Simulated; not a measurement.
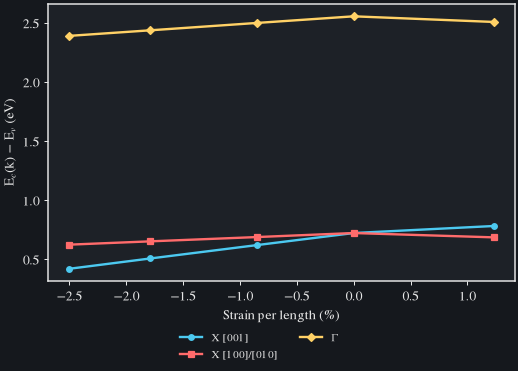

Lowest conduction level at each named k point, counted from the valence-band top at Γ.

System: diamond-type Si, space group Fd-3m, 2 atoms in the primitive cell, relaxed with r2SCAN; unstrained, cubic a = 5.444 Å. The cell is strained along z with the other two lengths held; symmetry fixes the atoms. Points keep the names of the unstrained cell; those that the strain makes unlike carry their directions on the cubic axes x, y, z. Method: PBE, built-in PAW set, no spin polarisation, no spin-orbit coupling, 8×8×8 k mesh, 420 eV cutoff, Fermi-Dirac smearing of 0.02 eV.

How does the strain split the X points of the conduction band?

Unstrained, the X points are equivalent. At −2.5 % the lowest conduction level is 0.42 eV at X [001] and 0.62 eV at X [100]/[010] above the valence top, a splitting of 0.20 eV, or 82 meV for each 1 % of strain on average.

The values:
```csv
strain,X [001] (eV),X [100]/[010] (eV),Γ (eV)
−2.5 %,0.42,0.62,2.39
−1.79 %,0.51,0.65,2.44
−0.85 %,0.62,0.69,2.50
0 %,0.72,0.72,2.56
+1.23 %,0.78,0.69,2.51
```

The smallest gap over all k points computed is 0.31, 0.40, 0.48, 0.58 and 0.55 eV in turn; it lies up to 0.14 eV under the lowest value plotted. The strain splits the threefold valence top at Γ, and levels count from its highest part. LDA, GGA and most meta-GGA functionals understate gaps. The cell was built by a generator and needn't be a form met in nature.

Timing: 5 timed runs behind this (PBE single point; inputs of 2 atoms) needed 0.48 to 1.3 s of wall time each (median 0.58 s), on 2 to 4 threads of AMD EPYC 7R13 (Zen 3), where recorded. Some hosts were shared, so the times are rough. The program was a development build.
